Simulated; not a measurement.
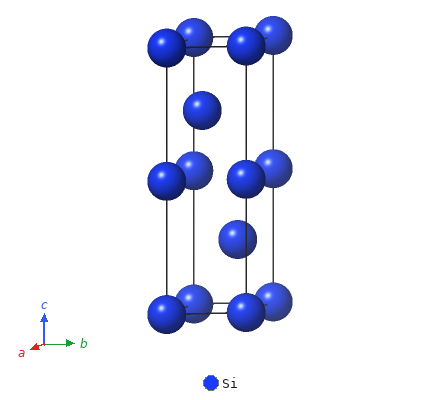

Si (P6_3/mmc, No. 194): a calculation's starting geometry; the starting structure was generated, so it need not be a known form of this composition.

```
Si
1.0
     2.83638    0.00000    0.00000
    -1.41819    2.45638    0.00000
     0.00000    0.00000    9.45120
Si
4
Direct
  0.00000 0.00000 0.00000
  0.00000 0.00000 0.50000
  0.33333 0.66667 0.25000
  0.66667 0.33333 0.75000
```

### What will a projected-potential map along [100] show? Computed as the sum of neutral-atom potentials (tabulated electron scattering factors, B = 0.8 Å²) projected along the beam and smoothed by 0.25 Å; brighter is more positive. The display is stretched by a gamma of 0.7; percentages refer to the linear signal.

The columns repeat on a rectangular net of 2.46 × 9.45 Å (plane group p2mg). All columns are alike (Si). The shortest distance between visible columns is 2.46 Å in projection. Along the beam the structure repeats every 2.84 Å.

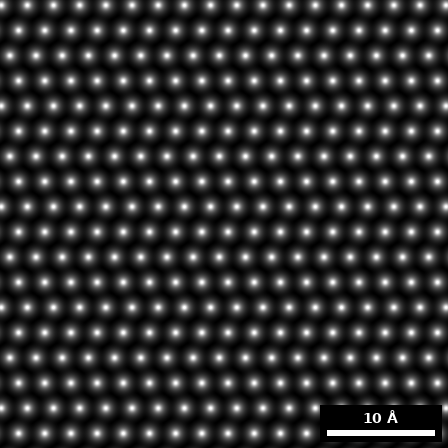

The simulated image.

### What mean inner potential do neutral atoms give for this crystal?

About 17 V (the sum of the forward scattering factors over the cell volume; bonding usually lowers the true value).

Cost: the calculation behind this (4 atoms in its input) needed 3.4 s of wall time on 2 threads (processor not recorded). The program was a development build.
